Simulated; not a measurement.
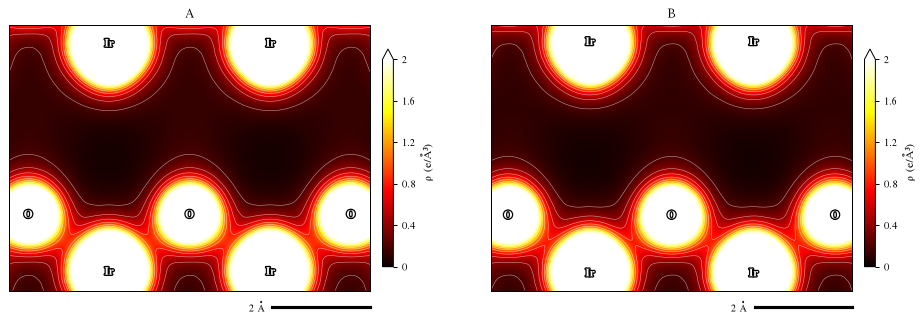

IrO. The valence electron density of two cells that differ in size, on the (11̄0) plane of each (indices in the axes of the calculation cell), at one length scale and on one colour scale: B has 13.2 Å³ an atom and A 12.7.

Space group F-43m; started from the zinc blende prototype, which need not be the ambient phase; computed without spin polarisation.

Level of theory: DFT r2SCAN, scalar-relativistic, plane waves, PAW.

What changes from the larger cell to the smaller?

From the larger cell to the smaller, the shortest Ir–O contact goes from 2.05 to 2.02 Å, and the density at its midpoint from 0.84 to 0.9 e/Å³; the pressure goes from 0.0 to 9 GPa.

Time and hardware: of two timed runs behind this (r2SCAN single point), the shorter took 11 s of wall time and the longer 15 s, on one thread of Intel Xeon Platinum 8488C (Sapphire Rapids). Shared hosts; development build.
